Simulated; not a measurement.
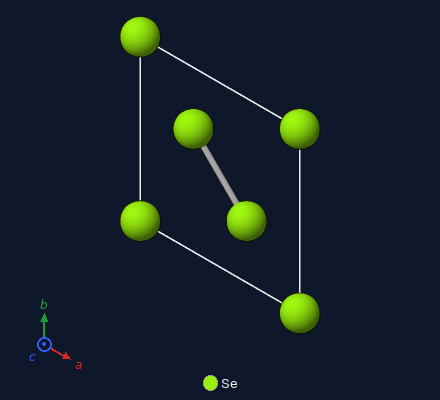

The structure, seen along [001]; the drawing may span several cells.

Structure (in its standard cell), the input geometry of an electronic-structure calculation (not necessarily at equilibrium); the starting structure was generated, so it need not be a known form of this composition:

```
CELL_PARAMETERS angstrom
4.70658 0.00000 0.00000
-2.35329 4.07602 0.00000
0.00000 0.00000 3.41846
ATOMIC_POSITIONS crystal
Se 0.00000 0.00000 0.00000
Se 0.33333 0.66667 0.50000
Se 0.66667 0.33333 0.50000
```

**What does the kinematic electron diffraction pattern along [001] look like at 120 kV (B = 0.5 Å²)?**

The spots form a hexagonal net with both shortest vectors at d = 2.35 Å, 60.0° apart. They are 2 -1 0 and 1 1 0. The pattern has symmetry 6mm. Reflections such as 1 -1 0, 1 0 0, 0 1 0 are allowed by the space group alone, but for these atoms absent or too weak to see.

Strongest reflections with d > 0.80 Å, one of each family (|F|² from tabulated Gaussian fits of the electron scattering factors, times a small damping for the curvature of the Ewald sphere):

```csv
hkl,d (Å),I (strongest = 100)
2 -1 0,2.353,100
3 0 0,1.359,29
4 -2 0,1.177,20
5 -1 0,0.889,8
```

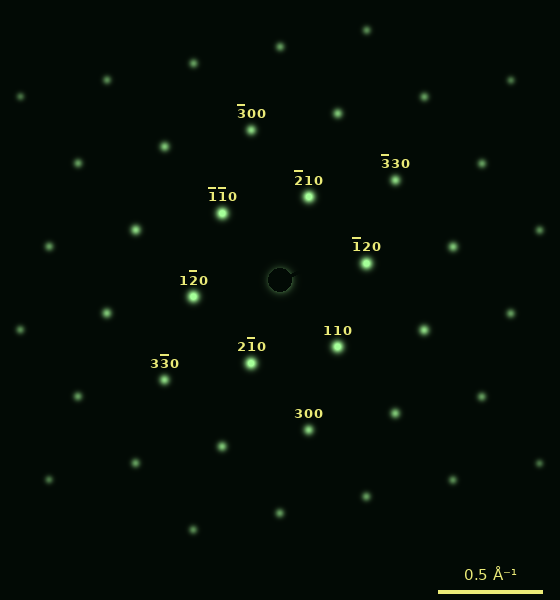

Calculated pattern, seen from the source side with [001] pointing towards the source.

Run time: the run behind this (3 atoms in its input) took 5.1 s on 2 threads of Arm Neoverse V1. Launch command: `dft run input.yaml --threads 2 --pin off --max-ram 5120MiB --backend cpu --events-out ev --progress --plain --runs-dir out`. The host was shared with other jobs. The program was a development build.
